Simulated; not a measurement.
Cu (Fm-3m, No. 225): the end point of a relaxation with DFT r2SCAN, scalar-relativistic, plane waves, PAW; the starting structure was generated, so it need not be a known form of this composition.

```
Cu
1.0
     3.57664    0.00000    0.00000
     0.00000    3.57664    0.00000
     0.00000    0.00000    3.57664
Cu
4
Direct
  0.00000 0.00000 0.00000
  0.00000 0.50000 0.50000
  0.50000 0.00000 0.50000
  0.50000 0.50000 0.00000
```

What will a dark-field STEM-like image along [110] show? The image is simulated as a sum over atoms of Z^1.7, blurred by a 1.05 Å probe (no channelling). The probe carries 25 % of its weight in a tail 2.5 times as wide. The display is stretched by a gamma of 0.8; percentages refer to the linear signal. The speckle of an amorphous layer was added.

Answer. The columns repeat on a centred rectangular net of 2.53 × 3.58 Å (plane group c2mm). All columns are alike (Cu). The shortest distance between visible columns is 2.19 Å in projection. Along the beam the structure repeats every 2.53 Å (by the cell; the image doesn't show it).

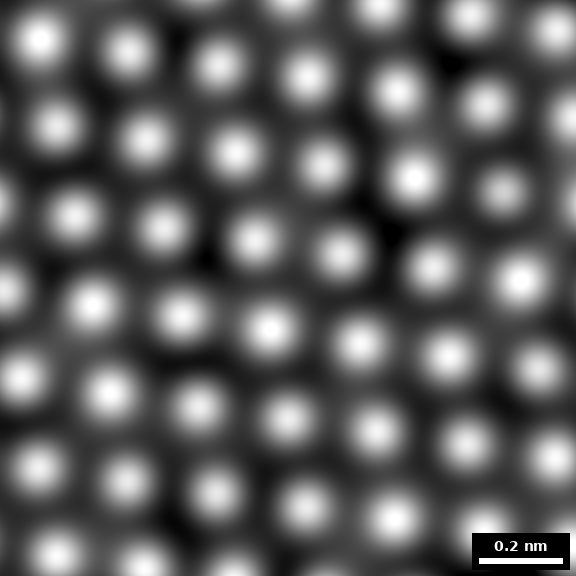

The simulated image.

Time and hardware: the r2SCAN cell relaxation behind this needed 19 s of wall time on one thread (processor not recorded). The program was a development build.
